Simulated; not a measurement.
Consider TaO2.

The calculation's input:

```
crystal:
  lattice:
    - [3.6617485943, 0.0, 0.0]
    - [-1.8308742971, 3.1711673049, 0.0]
    - [0.0, 0.0, 3.2162838426]
  atoms:
    - { symbol: Ta, position: [0.0, 0.0, 0.45388289] }
    - { symbol: O, position: [0.3333333333, 0.6666666667, 0.497823625] }
    - { symbol: O, position: [0.6666666667, 0.3333333333, 0.497823625] }
basis:
  ecutwfc: 420
kpoints:
  mp_grid: { grid: [12, 12, 14] }
  band_path:
    path:
      - [[0.0, 0.0, 0.0], [0.5, 0.0, 0.0], [0.33333333, 0.33333333, 0.0], [0.0, 0.0, 0.0], [0.0, 0.0, 0.5], [0.5, 0.0, 0.5], [0.33333333, 0.33333333, 0.5], [0.0, 0.0, 0.5]]
      - [[0.5, 0.0, 0.5], [0.5, 0.0, 0.0]]
      - [[0.33333333, 0.33333333, 0.5], [0.33333333, 0.33333333, 0.0]]
    npoints: 14
hamiltonian:
  xc: pbe
scf:
  occupations: { method: gaussian, width: 0.1 }
  n_extra_bands: 7
output:
  forces: true
  stress: true
  eigenvalues: true
  populations: true
  dos: { projected: true, de: 0.02, nscf_kmesh: { grid: [15, 15, 17] } }
  bader: true
  write_density: true
  write_potential: true
  elf: true
  volumetric_format: npy
```

Launched as:

```sh
dft run input.yaml --threads 1 --pin off --max-ram 2560MiB --backend cpu --events-out ev --progress --plain --runs-dir out
```

Below, planes, directions and counts refer to the conventional cell (a = 3.66 Å, b = 3.66 Å, c = 3.22 Å, α = 90.00°, β = 90.00°, γ = 120.00°).

Space group P6mm; a structure generated by program, which may or may not match a known phase; computed without spin polarisation.

Level of theory: DFT PBE, scalar-relativistic, plane waves, PAW.

**What will maps of the valence pseudo-density and electron localisation function show?**

Ta–O (2.12 Å): ρ is about 0.67 e/Å³ halfway; the ELF peaks at about 0.85 in the valence shell of O, 0.6 Å from its nucleus, and drops to about 0.20 between the two atoms (no shared electron pair shows on this line).
Bader's partition of the density gives Ta +2.24 and O −1.12 e.

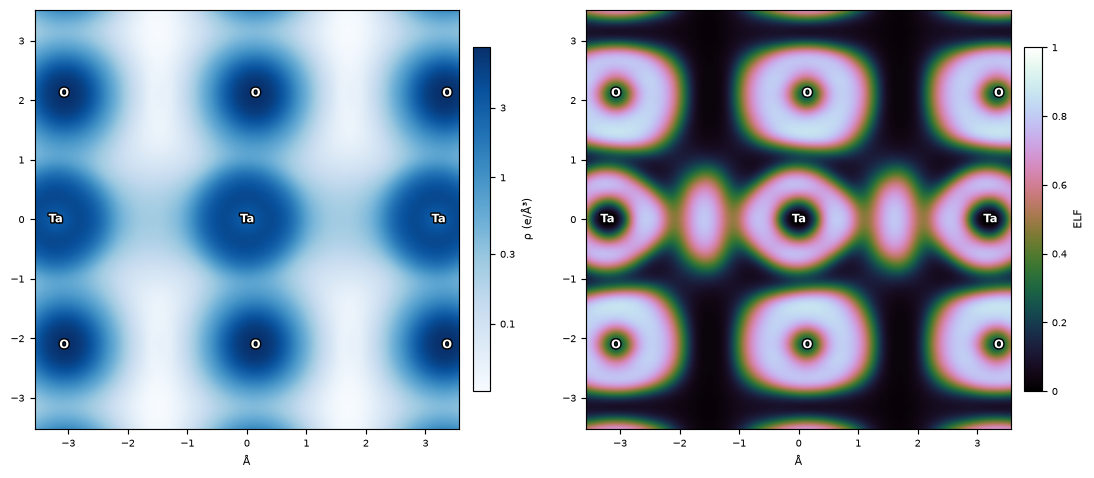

Computed valence pseudo-density and electron localisation function on the (110) plane of the conventional cell, in this order. 

A run of the PBE single point behind this (3 atoms in its input) took 84 s on one thread of Intel Xeon Platinum 8259CL (Skylake/Cascade Lake), with a peak memory of 0.44 GiB. The host was shared with other jobs. The program was a development build.
